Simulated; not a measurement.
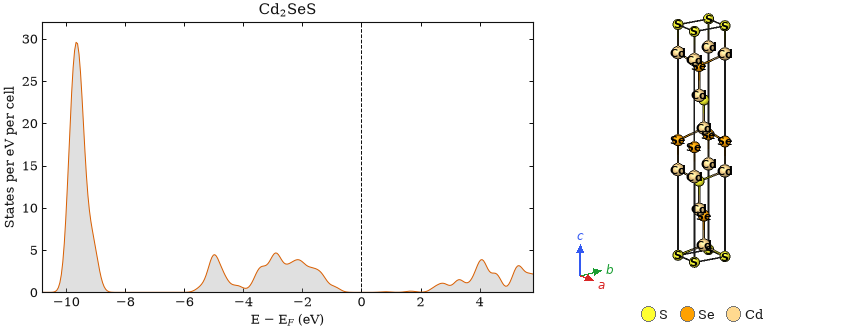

Density of states of Cd2SeS, space group R3m, 4 atoms in the cell, beside the structure. Method: DFT, HSE06, plane waves, PAW, no spin polarisation, 4×4×4 k mesh. Energies are counted from the Fermi level, put mid-gap where there is a gap. The curve is built from the levels of the k mesh with Gaussians 0.4 eV wide, which also blur the band edges.

There is a gap; over the k points computed it is 1.63 eV (direct among those points). The upper group of valence states starts about 4.7 eV under the valence-band top (which lies at −0.8 eV on this axis), with a gap beneath it; it holds about 12 electrons a cell. Within the window shown, the tallest peak of the filled states lies 8.8 eV under the valence-band top, at about 30 states per eV and cell.

The k mesh is coarse, so the curve is spiky and fine features aren't converged.

The HSE06 single point behind this (4 atoms in its input) took 33 s of wall time on 4 threads of Arm Neoverse V1. The host was shared, so the time is rough. The program was a development build.
